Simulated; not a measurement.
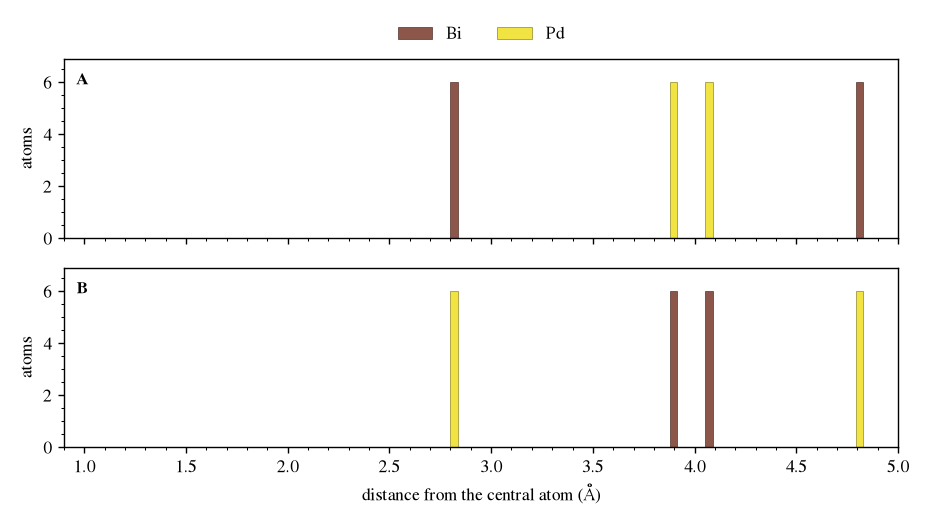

Neighbour shells computed from the structure of BiPd: each bar gives the number of atoms of one element at one distance (within 0.03 Å) from a central atom. Structure used: the geometry relaxed with DFT PBEsol, scalar-relativistic, plane waves, PAW; the starting structure was generated, so it need not be a known form of this composition.

```
a = 3.897 Å, b = 3.897 Å, c = 10.178 Å, α = 90.00°, β = 90.00°, γ = 120.00°
Bi1  0.0000  0.0000  0.0000
Pd2  0.6667  0.3333  0.8333
Bi3  0.6667  0.3333  0.3333
Pd4  0.3333  0.6667  0.1667
Bi5  0.3333  0.6667  0.6667
Pd6  0.0000  0.0000  0.5000
```

### Which atom of the list is the centre of each panel?

panel A: Pd2 (or an equivalent site: Pd4, Pd6); panel B: Bi1 (or an equivalent site: Bi3, Bi5).

### Read off the nearest shells (six at most) of each panel.

Panel A: 6 Bi at 2.82 Å, 6 Pd at 3.90 Å, 6 Pd at 4.07 Å, 6 Bi at 4.81 Å
Panel B: 6 Pd at 2.82 Å, 6 Bi at 3.90 Å, 6 Bi at 4.07 Å, 6 Pd at 4.81 Å

A run of the PBEsol cell relaxation behind this (6 atoms in its input) took 5.2 min of wall time on one thread of Intel Xeon Platinum 8488C (Sapphire Rapids). The host was shared, so the time is rough. The program was a development build.
